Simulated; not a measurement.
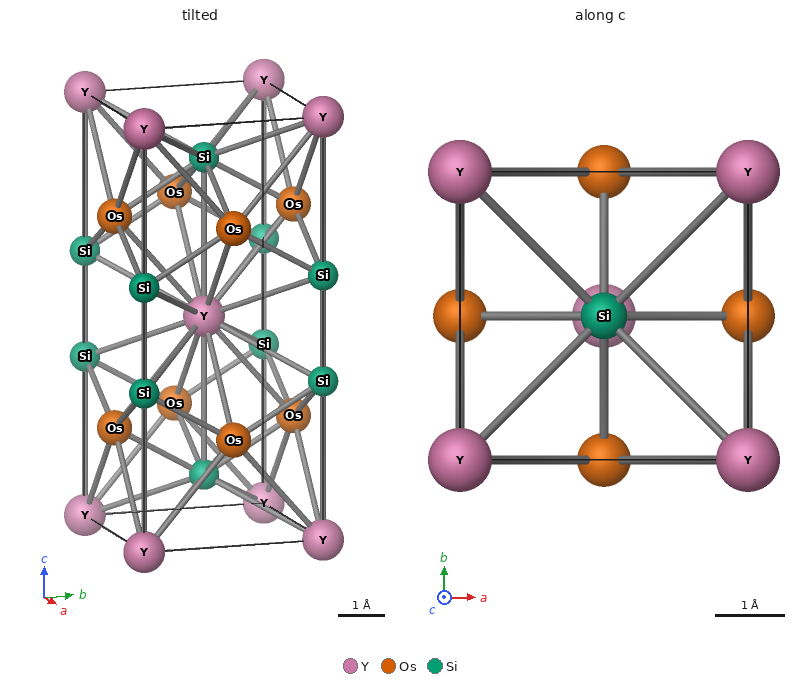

We look at a ball-and-stick model of the crystal slightly off an axis and along the c axis. The lines enclose the conventional unit cell; boundary atoms appear with their images. Cell: a = 4.18 Å, b = 4.18 Å, c = 9.59 Å, α = 90.00°, β = 90.00°, γ = 90.00°.

About the cell: it is a generated cell, made by putting these elements into a known structure type (the compound may or may not exist in this form), and it is unrelaxed. It was run through an electronic-structure code as a DFT input.

Summary of the structure:

Answer. It has the composition YSi2Os2. The space group is I4/mmm (No. 139); the lattice is body-centred tetragonal. This arrangement goes by the name ThCr₂Si₂ type. With Z = 2, the cell contains 2 Y, 4 Si, 4 Os. Each Y has ten Si and eight Os (about 3.2 to 3.6 Å to Si, 3.2 Å to Os). Each Si atom is coordinated by five Y, four Os and one Si (about 3.2 to 3.6 Å to Y, 2.4 Å to Os, 2.4 Å to Si). Some metal-metal contacts may not be counted. The bonds build a three-dimensional framework.

Setup: DFT, PAW plane waves, PBE, spin-orbit; E_cut = 420 eV, k-points about 0.27 Å⁻¹ apart, Fermi-Dirac smearing of 0.1 eV, no moments seeded, so the run stays non-magnetic, spinor wavefunctions.

Predict the gap.

Answer. No gap: in this calculation bands cross the Fermi level.

How are the electrons shared out in a Bader analysis?

Answer. Y +1.71 e; Si +0.47 e; Os -1.32 e.

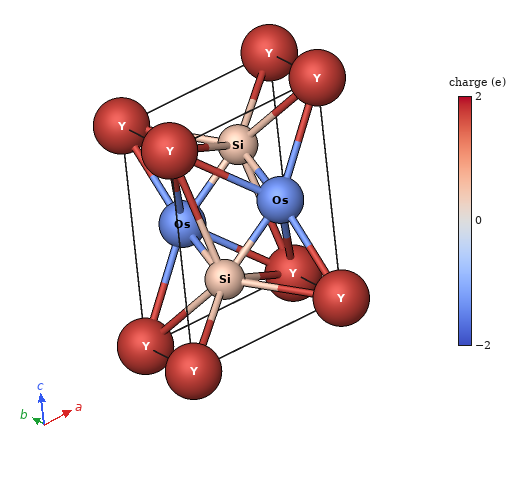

The atoms coloured by those charges. The run's cell of 5 atoms is drawn, so axes and origin can differ from the first picture.

Does the calculation find this structure at rest?

Answer. No. The largest force is 0.51 eV/Å, on Si. The pressure is 0.2 GPa. The stress isn't hydrostatic: its largest component is 3.0 GPa in size.

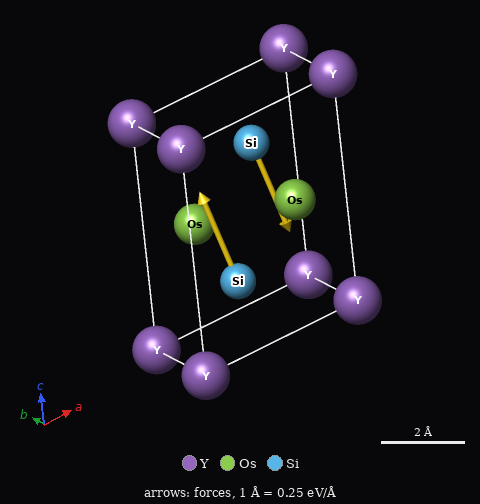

The forces as arrows. The run's cell of 5 atoms is drawn, so axes and origin can differ from the first picture.

Run time: the run behind this (5 atoms in its input) took 48 s (wall time) on 2 threads of Intel Xeon 6975P-C (Granite Rapids), with a peak memory of 0.86 GiB. Launch command: `dft run input.yaml --threads 2 --pin off --max-ram 5120MiB --backend cpu --events-out ev --progress --plain --runs-dir out`. The host was shared, and the program was a development build.
